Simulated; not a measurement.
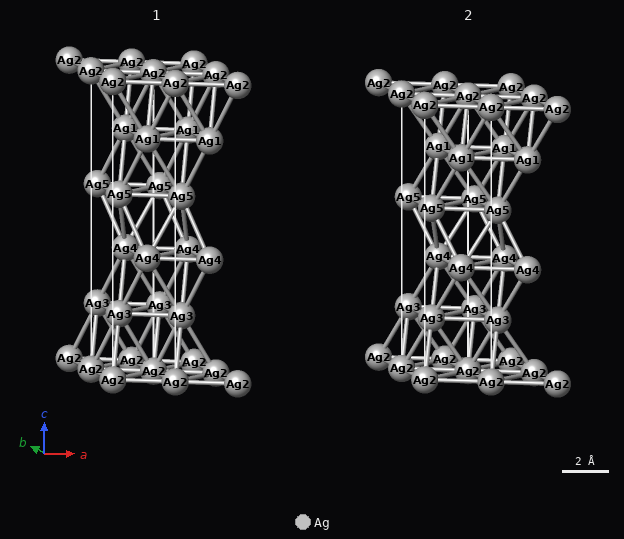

Two geometries of solid Ag (a generated structure, set up in P-3m1) (coarse preliminary run), drawn at one scale. One is the start of a relaxation, the other its converged end. Style: ball-and-stick. Shown: the cell of the calculation, repeated 2 × 2 × 1 with one cell outlined, slightly off an axis.

The calculation used DFT PBE, scalar-relativistic, plane waves, PAW. Set-up: plane-wave cutoff 420 eV; k-point mesh 6 × 6 × 2; occupations gaussian; smearing width 0.1 eV; no spin polarisation; cell and atoms relaxed; force threshold 0.04 eV/Å; at most 70 steps.

Which geometry has the lower energy?

Answer. Structure 2 is the relaxed one. Over 3 accepted moves (4 points after the start) the energy falls by 116 meV per atom. The largest force component goes from 0.012 to 0.0021 eV/Å. The pressure goes from 6.69 to 0.07 GPa. The SCF was repeated once at an unchanged geometry on a basis and grid sized afresh for the cell, which shifted the energy by 0.1 meV per atom at most. No atom moves by more than 0.005 Å relative to the cell. The volume changes by +3.6 %, with a = b 2.758 → 2.926 Å (+6.1 %), c 13.197 → 12.144 Å (−8.0 %). Near-neighbour distances that change, for instance: Ag1–Ag1 2.758 → 2.926 Å, Ag1–Ag2 3.082 → 2.957 Å. The space group stays P-3m1 (No. 164). Cost: 20 s on 1 thread of Intel(R) Xeon(R) Processor @ 2.70GHz (shared host), peak memory 0.39 GiB.

Limits of the set-up: the k-point mesh is coarse for a cell with partly filled bands.
